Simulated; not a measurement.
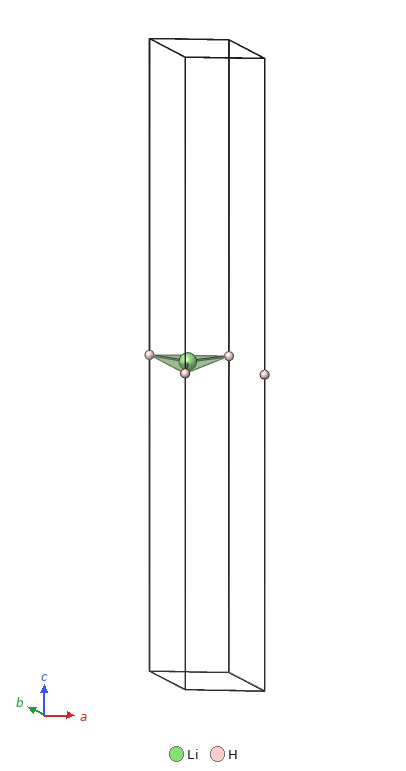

Polyhedral representation of a periodic structure, projected from the side at a slight tilt. The outline marks the simulation cell.

LiH, a = 3.08 Å, b = 3.08 Å, c = 25.33 Å, α = 90.00°, β = 90.00°, γ = 120.00°.

Level of theory and settings: DFT HSE06, scalar-relativistic, plane waves, PAW, 420 eV cutoff, k-point mesh 6×6×1, Gaussian smearing of 0.02 eV, no spin polarisation.

**Metal or not?**

An insulator at this level, with a gap of 4.48 eV, indirect; the smallest direct gap is 6.57 eV.

The structure was taken from a structure type filled with these elements by a generator (whether the compound takes this form wasn't checked). Earlier steps of the study may have refined or changed the cell and positions. It was the input of a calculation with the program.

Cost: the HSE06 single point behind this (2 atoms in its input) took 2.1 min of wall time on one thread of Arm Neoverse V1, with a peak memory of 0.72 GiB. The host was shared with other jobs. The program was a development build.
